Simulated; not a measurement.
# Calculations on Si62N

**1. Relaxation**

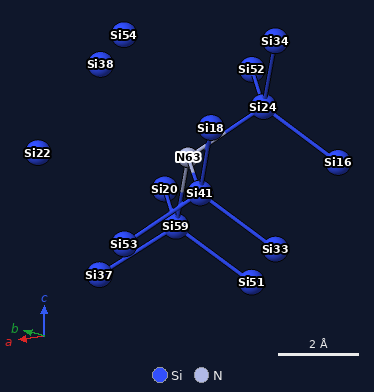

A defect cell of composition Si$_{62}$N (cell charge +1), before the relaxation. A ball-and-stick model of the atoms within 4.2 Å of the atom that moves most (axes of the cell of the calculation (origin shifted)), seen from a free direction.

All numbers below come from DFT, PBEsol, PAW, plane waves.

Set-up: plane-wave cutoff 420 eV; k-point mesh 1 × 1 × 1; mesh shifted by (0.25, 0.25, 0.25); no spin polarisation; atoms relaxed in a fixed cell; force threshold 0.03 eV/Å; at most 80 steps.

```
CELL_PARAMETERS angstrom
10.86558 0.00000 0.00000
0.00000 10.86558 0.00000
0.00000 0.00000 10.86558
ATOMIC_POSITIONS crystal
Si 0.99821 0.00074 0.99933
Si 0.99880 0.99906 0.49904
Si 0.00044 0.49880 0.99898
Si 0.99864 0.50050 0.49895
Si 0.49720 0.00006 0.99931
Si 0.49801 0.99906 0.50044
Si 0.50250 0.50298 0.99892
Si 0.12497 0.12801 0.12539
Si 0.12639 0.12662 0.62451
Si 0.12599 0.62570 0.12380
Si 0.12787 0.62409 0.62365
Si 0.62848 0.12328 0.12729
Si 0.62507 0.12537 0.62603
Si 0.62238 0.62722 0.12260
Si 0.24916 0.24619 0.00249
Si 0.25083 0.25044 0.50033
Si 0.25147 0.75003 0.99859
Si 0.25041 0.75037 0.49828
Si 0.74991 0.25208 0.99863
Si 0.74853 0.25150 0.49907
Si 0.74940 0.74950 0.99931
Si 0.74955 0.74810 0.50112
Si 0.37462 0.37597 0.12531
Si 0.37534 0.37375 0.62724
Si 0.37241 0.87636 0.12172
Si 0.37589 0.87555 0.62265
Si 0.87596 0.37819 0.12479
Si 0.87532 0.37102 0.62090
Si 0.87481 0.87503 0.12838
Si 0.87745 0.87815 0.62751
Si 0.25066 0.99835 0.25094
Si 0.25353 0.00016 0.74884
Si 0.24977 0.49814 0.25283
Si 0.24703 0.50257 0.74553
Si 0.75055 0.99918 0.24999
Si 0.74791 0.00045 0.75134
Si 0.75285 0.50222 0.25403
Si 0.75139 0.49979 0.75258
Si 0.37516 0.12453 0.37206
Si 0.37455 0.12744 0.87512
Si 0.37480 0.62381 0.37992
Si 0.37629 0.61966 0.87613
Si 0.87633 0.12402 0.37340
Si 0.87489 0.12348 0.87641
Si 0.87379 0.62513 0.37317
Si 0.87444 0.62470 0.87569
Si 0.99765 0.25028 0.25018
Si 0.00035 0.25242 0.74824
Si 0.00191 0.74729 0.24781
Si 0.99882 0.74873 0.75272
Si 0.50089 0.24869 0.24799
Si 0.49792 0.25127 0.75137
Si 0.50056 0.74925 0.25359
Si 0.50166 0.74917 0.74976
Si 0.12711 0.37369 0.37574
Si 0.12572 0.37543 0.87431
Si 0.12562 0.87598 0.37233
Si 0.12437 0.87469 0.87310
Si 0.62347 0.37815 0.37364
Si 0.62887 0.37548 0.87322
Si 0.62501 0.87565 0.37582
Si 0.62390 0.87091 0.87609
N 0.49773 0.50241 0.50016
```

### Where does the relaxation end?

The atom that moves furthest is N63 (0.57 Å along [−1 −1 −1]). By element the largest moves are N 0.57 Å, Si 0.43 Å. The cell doesn't change. Near-neighbour distances that change, for instance: Si24–N63 2.373 → 1.832 Å, Si59–N63 2.362 → 1.832 Å, Si41–N63 2.287 → 1.833 Å, Si18–Si41 2.318 → 2.428 Å. Among the angles between lasting bonds that change: Si34–Si24–Si52 111.3° → 98.8°, Si53–Si41–N63 109.0° → 120.7°, Si18–Si41–Si53 108.5° → 98.8°. Over 5 geometry steps the energy falls by 3.513 eV per cell of the calculation. The largest force component goes from 2 to 0.02 eV/Å. The run took 8.2 s on 1 × NVIDIA GB300 with 8 threads of Arm Neoverse-V2, peak memory 1.7 GiB.

Step by step:

| step | E − E(0), meV/atom | largest force component, eV/Å |
| --- | --- | --- |
| 0 | 0.00 | 1.9804 |
| 1 | -31.61 | 1.5380 |
| 2 | -51.12 | 0.6087 |
| 3 | -54.79 | 0.3252 |
| 4 | -55.73 | 0.0552 |
| 5 | -55.77 | 0.0199 |

After the run, drawn alike:

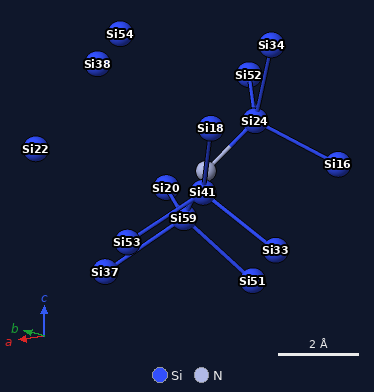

Limits of the set-up: the cell is charged, on a uniform background, and energies carry no finite-size correction.

**2. Relaxation**

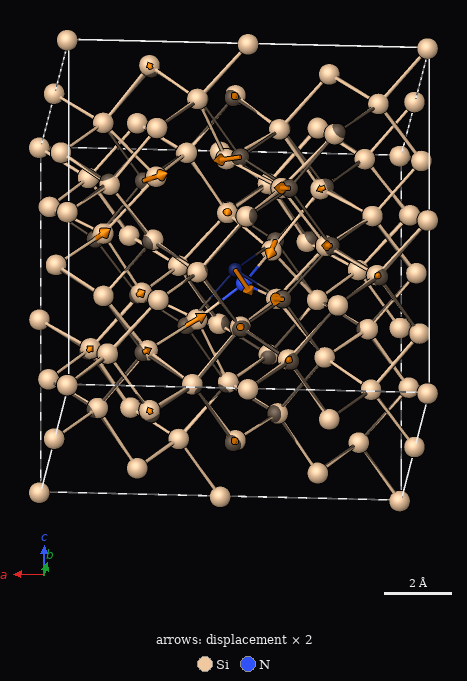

This is a relaxation of a defect cell of composition Si62N (cell charge −1). The starting structure is drawn faded, the final one solid; orange arrows show the displacements, magnified 2 times.

A ball-and-stick model of the cell of the calculation (origin shifted), seen from a free direction.

The calculation used DFT, PBEsol, PAW, plane waves. Set-up: plane-wave cutoff 420 eV; k-point mesh 1 × 1 × 1; mesh shifted by (0.25, 0.25, 0.25); no spin polarisation; atoms relaxed in a fixed cell; force threshold 0.03 eV/Å; at most 80 steps.

### What happened in the run?

The atom that moves furthest is the N atom (0.56 Å along [−1 −1 −1]). Largest moves by element: N 0.56 Å, Si 0.54 Å. The lattice vectors keep their values. Among the contacts that change: Si–Si 3.835 → 2.784 Å, N–Si 2.373 → 1.839 Å, N–Si 2.287 → 1.838 Å, Si–Si 2.379 → 2.525 Å. Bond angles that change, for instance: Si–Si–Si 110.2° → 96.7°, Si–Si–N 109.0° → 121.6°, Si–Si–Si 111.0° → 98.5°. Over 10 geometry steps the energy falls by 3.726 eV per cell of the calculation. The largest force component goes from 2 to 0.021 eV/Å. Cost: 78 s on 7 threads of Arm Neoverse-V2, peak memory 1.8 GiB.

Limits of the set-up: the cell is charged, on a uniform background, and energies carry no finite-size correction.

**3. Defect**

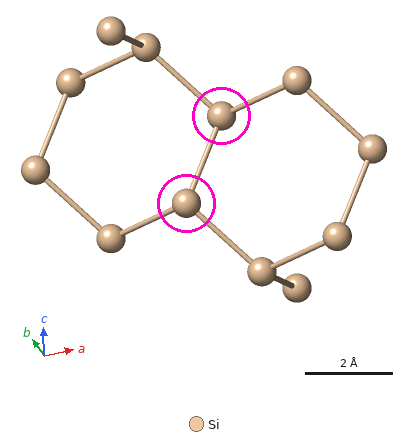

Perfect Si. Style: ball-and-stick. Shown: the atoms within 4.6 Å of one point, in a slice 4.2 Å thick across the line of sight, from a free direction.

All numbers below come from an electronic-structure code, DFT, PBEsol, PAW, plane waves. Set-up: plane-wave cutoff 420 eV; k-point mesh 1 × 1 × 1; mesh shifted by (0.25, 0.25, 0.25); no spin polarisation. Fermi-Dirac smearing of 0.01 eV. A uniform background neutralises the charged cell. The axes drawn are those of the host's conventional cell.

A silicon atom is replaced by nitrogen and a silicon atom is taken out (a vacancy), the two sites 2.4 Å apart at the ringed places, in charge state −1. The supercell has 64 sites, and the atoms are relaxed at the host's cell.

**Predict the relaxed surroundings of the defect.**

In the host the Si atom has 4 Si at 2.35 Å; the N atom ends with 3 Si at 1.84 Å. Around the empty Si site the host had 4 Si at 2.35 Å; after relaxation the nearest atoms are 3 Si at 1.96 to 2.25 Å. Of the host's atoms, a silicon atom moves furthest from its site, by 0.54 Å. The N atom itself moves about 0.56 Å from where it was put, the exact value depending on how a shift of the host is counted.

The relaxed defect, seen from the same direction:

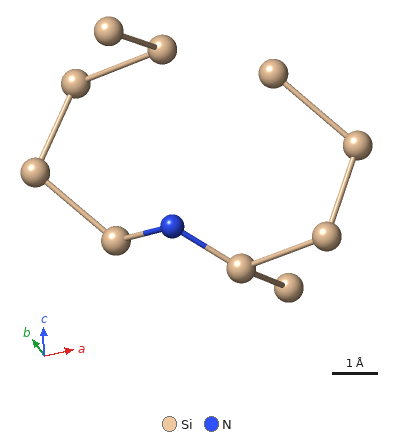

Limits of the set-up: the cell is charged, on a uniform background, and energies carry no finite-size correction.

**4. Defect**

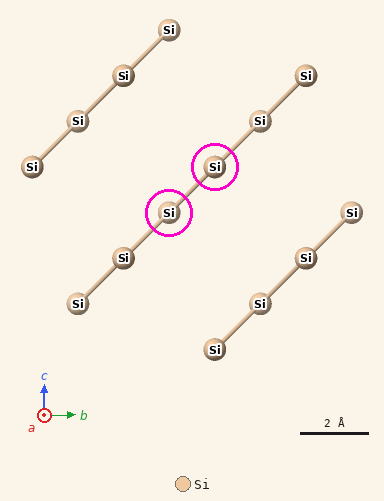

Perfect Si. The picture is a ball-and-stick view of the atoms within 5.4 Å of one point, in a slice 3.4 Å thick across the line of sight, seen along the a axis.

Method: DFT, PBEsol, PAW, plane waves. Set-up: plane-wave cutoff 420 eV; k-point mesh 1 × 1 × 1; mesh shifted by (0.25, 0.25, 0.25); collinear spin. Fermi-Dirac smearing of 0.01 eV. The axes drawn are those of the host's conventional cell.

A silicon atom is replaced by nitrogen and a silicon atom is taken out (a vacancy), the two sites 2.4 Å apart at the ringed places, in charge state 0. The supercell has 64 sites, and the atoms are relaxed at the host's cell.

> How do the neighbours respond?

In the host the Si atom has 4 Si at 2.35 Å; the N atom ends with 3 Si at 1.83 to 1.84 Å. Around the empty Si site the host had 4 Si at 2.35 Å; after relaxation the nearest atoms are 3 Si at 2.19 to 2.23 Å. Of the host's atoms, a silicon atom moves furthest from its site, by 0.40 Å. The N atom itself moves about 0.58 Å from where it was put, the exact value depending on how a shift of the host is counted. The cell's net moment is 1.00 μB.

The relaxed defect, seen from the same direction:

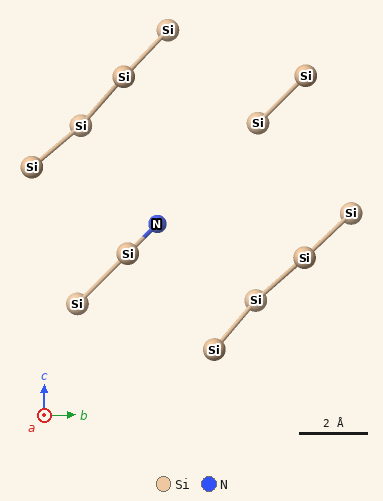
